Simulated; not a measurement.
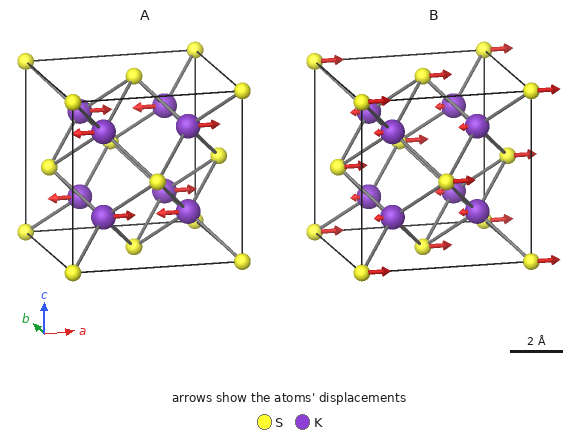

Modes of crystalline K$_{2}$S (a generated structure) at a fixed volume, space group Fm-3m (No. 225), at the zone centre (one member of each degenerate set). The red arrows give the relative displacements of the atoms. Style: ball-and-stick. Shown: the conventional cell (4 times the calculation's cell), slightly off an axis. Lengths and directions refer to the drawn axes.

Method: DFT LDA, scalar-relativistic, plane waves, PAW.

Frequencies are those without the non-analytic (LO–TO) term.

Which are infrared-active and which Raman-active?

A is T₂g, Raman-active by symmetry (159 cm⁻¹). B is T₁u, infrared-active by symmetry (232 cm⁻¹). The crystal has a centre of inversion, so no mode is both.

Cost: the LDA phonon run behind this needed 1.9 min of wall time on one thread (processor not recorded). The program was a development build.
